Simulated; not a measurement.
# NiO: what the fields show

```xyz
4
Lattice="2.9451 0.0000 0.0000 -1.4725 2.5505 0.0000 0.0000 0.0000 5.0606" Properties=species:S:1:pos:R:3 pbc="T T T"
Ni    0.0000    0.0000    0.0000
O     0.0000    1.7004    1.2651
Ni    0.0000    0.0000    2.5303
O     1.4726    0.8502    3.7954
```

Space group P6₃/mmc; a generated structure, not necessarily the stable one; the SCF solution may not be the lowest one; the program warned that another magnetic order may lie lower; spin-polarised.

Level of theory: DFT PBE, scalar-relativistic, plane waves, PAW.

Core electrons are frozen (PAW), and the valence fields are smoothed inside the atomic spheres.

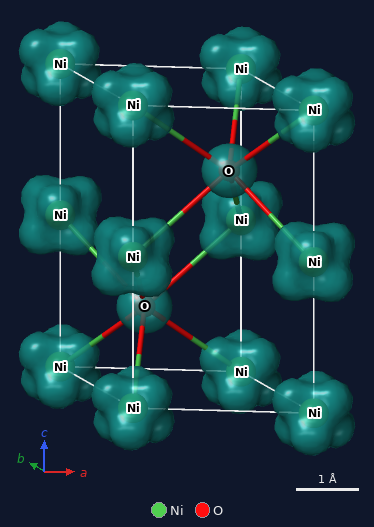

Figure 1. Isosurfaces of the spin density (up minus down) at +0.3 (teal) and −0.3 e/Å³ (pink), seen slightly off an axis. Sticks mark near contacts.

Describe the spin distribution.

Answer. The largest spin moments sit on Ni: +1.6 μB (×2) in one cell of 4 atoms, with smaller moments on O (up to +0.38 μB): parallel moments (a ferromagnetic arrangement) in this solution. The cell of the calculation (4 atoms) carries 4.0 μB of net spin moment. Only one sign reaches the isovalue.

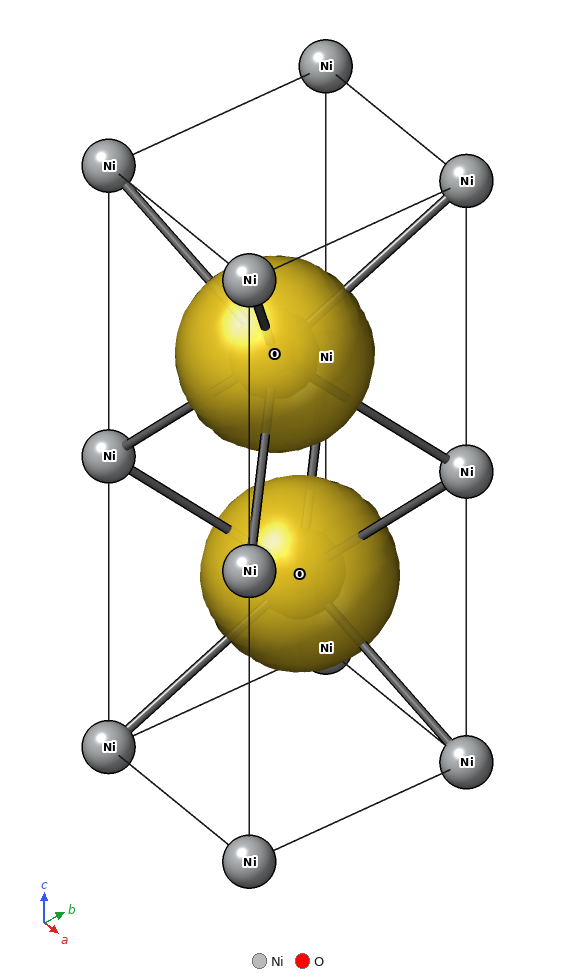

Figure 2. Isosurface of the ELF at 0.7 (yellow), seen at an oblique angle. Core shells and regions of very low density are left out. Sticks mark near contacts.

Describe the localisation domains.

Answer. At this value the surface marks out two regions wrapped around O (the valence shell of each), counted in one cell of 4 atoms. Any copies at cell faces, edges or corners count once.


Ni–O (2.12 Å): the ELF peaks at about 0.80 in the valence shell of O, 0.6 Å from its nucleus, and is about 0.15 at the midpoint; no shared electron pair shows on this line.

The PBE cell relaxation behind this (4 atoms in its input) took 48 s on 2 threads of Arm Neoverse V2, with a peak memory of 0.47 GiB. Command: `dft run input.yaml --threads 2 --pin off --max-ram 5120MiB --backend cpu --events-out ev --progress --plain --runs-dir out`. The host was shared, so the time is rough. The program was a development build.
